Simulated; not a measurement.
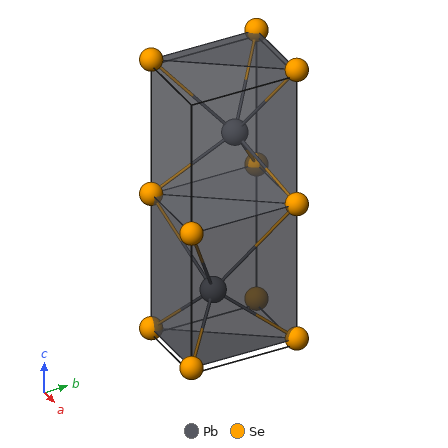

System: PbSe, space group P6_3mc (No. 186) (cell built by us, not taken from a database). The picture shows the conventional cell.

Structure:
```
Pb Se
1.0
     4.26722    0.00000    0.00000
    -2.13361    3.69552    0.00000
     0.00000    0.00000    7.92769
Pb Se
2 2
Direct
  0.66667 0.33333 0.22786
  0.33333 0.66667 0.72786
  0.00000 0.00000 0.52199
  0.00000 0.00000 0.02199
```

Input of one of the runs behind the figure:
```
crystal:
  lattice:
    - [4.2672174, 0.0, 0.0]
    - [-2.1336087, 3.6955186, 0.0]
    - [0.0, 0.0, 7.9276944]
  atoms:
    - { symbol: Pb, position: [0.6666667, 0.3333333, 0.227859] }
    - { symbol: Pb, position: [0.3333333, 0.6666667, 0.727859] }
    - { symbol: Se, position: [0.0, 0.0, 0.52199] }
    - { symbol: Se, position: [0.0, 0.0, 0.02199] }
basis:
  ecutwfc: 420
kpoints:
  mp_grid: { grid: [6, 6, 4] }
hamiltonian:
  xc: pbe
scf:
  occupations: { method: gaussian, width: 0.02 }
output:
  forces: true
  stress: true
  eigenvalues: true
  write_density: true
  write_potential: true
  elf: true
  volumetric_format: npy
relax:
  adjacent_minimum: "off"
  f_tol: 0.01
  max_steps: 80
  cell: { stress_tol: 0.05 }
```

Launched with:
```bash
dft run input.yaml --threads 1 --pin off --max-ram 3072MiB --backend cpu --events-out ev --progress --plain --runs-dir out
```

Calculation: third-order Birch-Murnaghan fit to density functional energies at scaled volumes of the given relaxed cell, shape and atoms relaxed at each volume (as far as symmetry leaves them free); energies count from the fitted minimum; plane waves with PAW datasets, Γ-centred k mesh. Level: PBE, no spin polarisation.

wave cutoff 420 eV; k mesh 6×6×4; occupations Gaussian; smearing width 0.02 eV.

What does the calculation give for the energy above the minimum and pressure against volume? The volume takes the values 27.504, 28.441, 29.379, 30.316, 31.254, 32.192, 33.129, 34.380 Å³/atom.

A third-order Birch–Murnaghan fit gives V0 = 31.27 Å³/atom, B0 = 22.4 GPa. The energy above the minimum is 45.1 meV/atom at volume 27.504 Å³/atom and 16.5 meV/atom at 34.380 Å³/atom; the lowest computed point is at volume 31.254 Å³/atom (−0.1 meV/atom). The pressure falls from 4.71 GPa at volume 27.504 Å³/atom to −1.45 GPa at 34.380 Å³/atom, and changes sign near 31.2 Å³/atom.

```
volume (Å³/atom)  energy above the minimum (meV/atom)  pressure (GPa)
          27.504                                 45.1            4.71
          28.441                                 23.3            2.91
          29.379                                  9.5            1.81
          30.316                                  2.1            0.79
          31.254                                 -0.1           -0.01
          32.192                                  1.8           -0.60
          33.129                                  6.7           -1.05
          34.380                                 16.5           -1.45
```

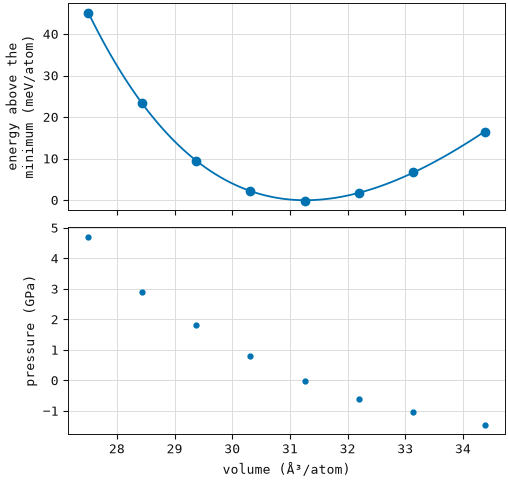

Limits of the calculation: a crossing between the sampled k points may be missed; coarse k mesh; narrow smearing for a metal.

Wall times with 4 atoms in the input, where recorded: PBE cell relaxation, 20 s; PBE fixed-volume relaxation (7 runs), 37 to 58 s each. They ran on one thread of Arm Neoverse V1. The times give a sense of scale, and aren't a controlled comparison. The hosts were shared, and the program was a development build.
